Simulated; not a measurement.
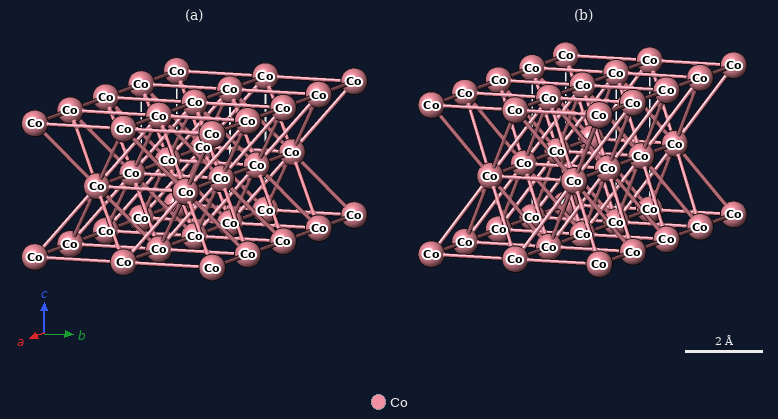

The structure of crystalline Co (a generated structure, set up in Fm-3m) before (left) and after (right) a relaxation, at one scale.

A ball-and-stick model of the cell of the calculation, repeated 4 × 2 × 1 with one cell outlined, seen slightly off an axis.

Phase: fcc.

Method: DFT, r2SCAN, plane waves (500 eV) with PAW, scalar-relativistic. (plane-wave cutoff 500 eV; k-point mesh 12 × 12 × 9; occupations fermi dirac; smearing width 0.05 eV; collinear spin; cell and atoms relaxed; force threshold 0.01 eV/Å; at most 60 steps)

What changed between the two?

Answer. Over 8 accepted moves (11 points after the start) the energy falls by 93.9 meV per cell of the calculation. All forces vanish by symmetry, so only the cell relaxes. The pressure goes from −0.91 to 0.01 GPa. The line search rejected the trial step at point 3 of the run, counted from 0. At 2 points the geometry stayed and the basis and grid were re-selected for the new cell (energy shift of 0.9 meV per cell of the calculation at most each time). No atom moves by more than 0.005 Å relative to the cell. The drawn cell changes at constant volume: a = b 2.502 → 2.368 Å (−5.4 %), c 3.538 → 3.949 Å (+11.6 %). Some distances before and after: Co–Co 2.502 → 2.368 Å, Co–Co 2.502 → 2.589 Å. The space group (tolerance 0.01 Å) goes from Fm-3m (No. 225) to I4/mmm (No. 139). The run may lie on a higher electronic state than the lowest, so the end point isn't shown to be the ground-state structure.

The r2SCAN relaxation behind this (2 atoms in its input) took 7 min of wall time on one thread of Intel Xeon Platinum 8259CL (Skylake/Cascade Lake). The command was `dft run input.yaml --threads 1 --pin off --max-ram 3584MiB --backend cpu --events-out ev --progress --plain --runs-dir out`. The host was shared, and the program was a development build.
